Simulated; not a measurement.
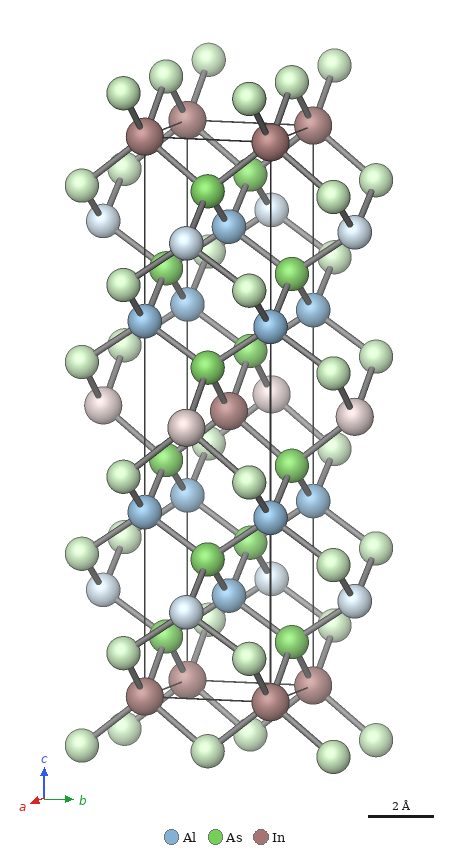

View slightly off an axis, drawn as a ball-and-stick model. The wireframe shows the conventional unit cell. Atoms just outside the outline that bond to atoms inside are added, in fainter colours.

Al₂InAs₃, space group I-4m2 (No. 119), a = 4.109 Å, b = 4.109 Å, c = 17.482 Å, α = 90.00°, β = 90.00°, γ = 90.00°. Source of the structure: a structure type filled with these elements by a generator (whether the compound takes this form wasn't checked). Earlier steps of the study, as a rule a relaxation of our own, may have changed the cell and positions, so they can lie some per cent off the listed ones. The program was used for an electronic-structure calculation on it.

This one geometry was computed with an electronic-structure code (DFT, plane waves, PAW) at five levels of theory: r2SCAN, PBE with spin-orbit coupling, HSE06, PBE0 and PBE. It was relaxed beforehand with r2SCAN.

Q: Which level gives the highest pressure at this volume, and what does that say about its equilibrium volume?

A: Highest: PBE with spin-orbit coupling (1.9 GPa) and PBE (1.9 GPa), which points to the largest equilibrium volume. Lowest, with the smallest volume: r2SCAN (0.0 GPa), HSE06 (0.1 GPa) and PBE0 (0.0 GPa). Levels within 0.5 GPa of each other can't be told apart.

Q: How does the band gap change with the level of theory?

A: PBE with spin-orbit coupling: a gap of 0.94 eV, direct; PBE: a gap of 1.04 eV, direct; r2SCAN: a gap of 1.58 eV, direct; HSE06: a gap of 1.85 eV, direct; PBE0: a gap of 2.44 eV, direct.

Q: Collect the results in a table.

A:
| level | cutoff (eV) | k-mesh of the run's cell | gap (eV) | pressure (GPa) |
| --- | --- | --- | --- | --- |
| r2SCAN | 500 | 8×8×8 | 1.58 | 0.0 |
| PBE with spin-orbit coupling | 420 | 8×8×8 | 0.94 | 1.9 |
| HSE06 | 420 | 6×6×6 | 1.85 | 0.1 |
| PBE0 | 420 | 6×6×6 | 2.44 | 0.0 |
| PBE | 420 | 8×8×8 | 1.04 | 1.9 |

Gaps are taken on the k-mesh or band path of each run.

Run times: 5 timed runs behind this (inputs of 6 atoms) took 15 s to 7.9 min of wall time each (median 64 s), on 4 threads of Arm Neoverse V2. For example: PBE band structure, 15 s; r2SCAN single point, 22 s; HSE06 single point, 7.4 min; PBE0 single point, 7.9 min. Launch command: `dft run input.yaml --threads 4 --pin off --max-ram 6451MiB --backend cpu --events-out ev --progress --plain --runs-dir out`. The times give a sense of scale, and aren't a controlled comparison. The hosts were shared, and the program was a development build.
